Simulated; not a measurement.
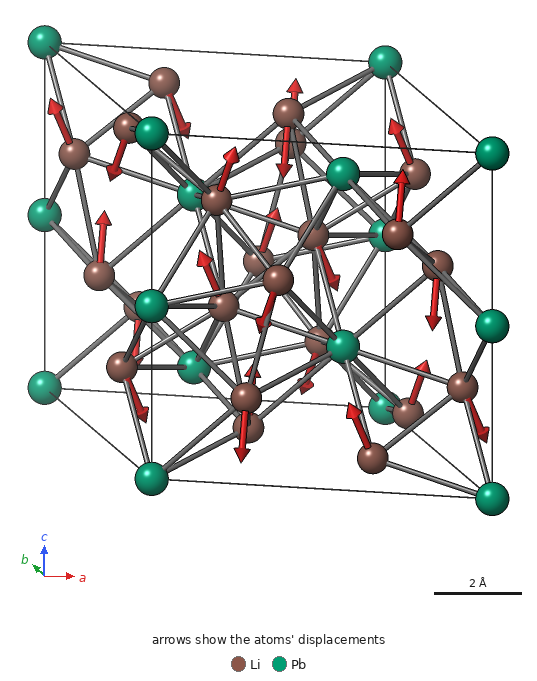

Phonons of a crystal of Li₃Pb (a generated structure), space group R-3c (No. 167), at the zone centre. The optical levels lie at 28, 63 (×2), 143, 175, 186 (×2), 191, 208 (×2), 223, 236 (×2), 272, 273 (×2), 336 (×2), 386, 405 (×2) cm⁻¹. One mode is drawn. The red arrows give the relative displacements of the atoms. Style: ball-and-stick. Shown: the conventional cell (3 times the calculation's cell), slightly off an axis. Lengths and directions refer to the drawn axes.

These are results of DFT PBE, scalar-relativistic, plane waves, PAW, not measurements. (plane-wave cutoff 420 eV; k-point mesh 6 × 6 × 6; occupations fermi dirac; smearing width 0.15 eV; no spin polarisation)

The frequencies depend somewhat on the k-mesh and the smearing.

To which level does it belong?

The level at 175 cm⁻¹. This is the A₂g mode, optical level 4 of 14, counted from below, silent by symmetry (neither infrared- nor Raman-active). The Pb atoms stay at rest; atoms of one kind move against one another, with no net shift of their sublattice.

The PBE phonon run behind this took 77 s (wall time) on 4 threads of Arm Neoverse V1, with a peak memory of 2.1 GiB. Launch command: `dft run input.yaml --threads 4 --pin off --max-ram 8192MiB --backend cpu --events-out ev --progress --plain --runs-dir out`. The host was shared, and the program was a development build.
